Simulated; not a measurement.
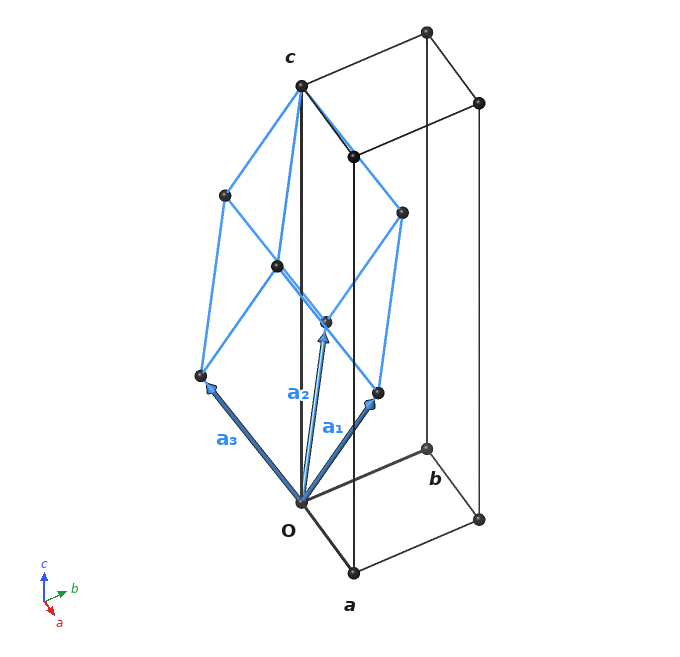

The conventional cell (thin) and a primitive cell (coloured, vectors a₁, a₂, a₃), with the lattice points alone. Crystal: Li, the end point of a relaxation with DFT PBE, scalar-relativistic, plane waves, PAW; the starting structure was generated, so it need not be a known form of this composition. All values are computed from the atomic coordinates in the standard setting (tolerance 0.002 Å).

a = 5.843 Å, b = 5.843 Å, c = 14.583 Å, α = 90.00°, β = 90.00°, γ = 120.00°.

What is the centring, and how are the primitive vectors built?

R, rhombohedral (trigonal, hexagonal axes), with lattice points at (0, 0, 0), (2/3, 1/3, 1/3), (1/3, 2/3, 2/3). a₁ = 2/3 a + 1/3 b + 1/3 c; a₂ = −1/3 a + 1/3 b + 1/3 c; a₃ = −1/3 a − 2/3 b + 1/3 c.

Give the primitive cell's size and content.

Edges 5.917, 5.917, 5.917 Å; angles 59.18°, 59.18°, 59.18°; volume 143.73 Å³, 1/3 of the conventional cell; 7 of its 21 atoms.

Time and hardware: the PBE cell relaxation behind this (7 atoms in its input) took 1.9 min (wall time) on one thread of Intel Xeon 6975P-C (Granite Rapids), with a peak memory of 0.9 GiB. The host was shared, and the program was a development build.
